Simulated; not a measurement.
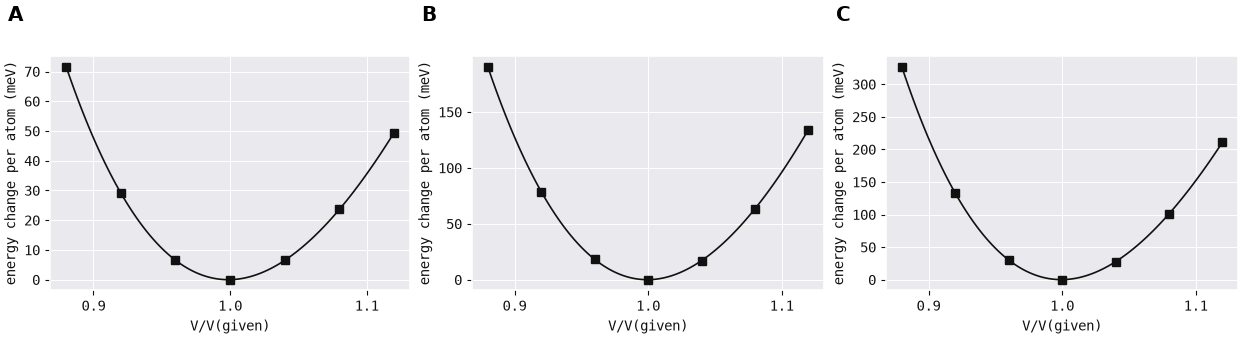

Each panel shows the energy change per atom against V/V(given) for one of these solids: Os, P6/mmm (No. 191), 14.4 Å³/atom; Se, Fd-3m (No. 227), 31.1 Å³/atom; Ta, P6/mmm (No. 191), 18.4 Å³/atom.

Method: plane-wave DFT, scalar-relativistic PAW made under PBE with cores redone for the functional, no dispersion; the given relaxed cell is scaled uniformly, energy at zero smearing counts from the unscaled cell, pressure at the given Fermi-Dirac smearing is positive in compression. Level: r2SCAN, no spin polarisation.

Q: Which panel belongs to which solid?

A: A is Se (energy change per atom from 0.00 meV to 71.59 meV, V0 31.07 Å³/atom, B0 42.1 GPa); B is Ta (energy change per atom from 0 meV to 190 meV, V0 18.4 Å³/atom, B0 191 GPa); C is Os (energy change per atom from 0 meV to 327 meV, V0 14.4 Å³/atom, B0 400 GPa).

Time and hardware: 21 timed runs behind this (r2SCAN equation of state; inputs of 2 to 3 atoms) needed 7.8 to 33 s of wall time each (median 22 s), on one thread of Intel Xeon Platinum 8259CL (Skylake/Cascade Lake). The hosts were shared, and the program was a development build.
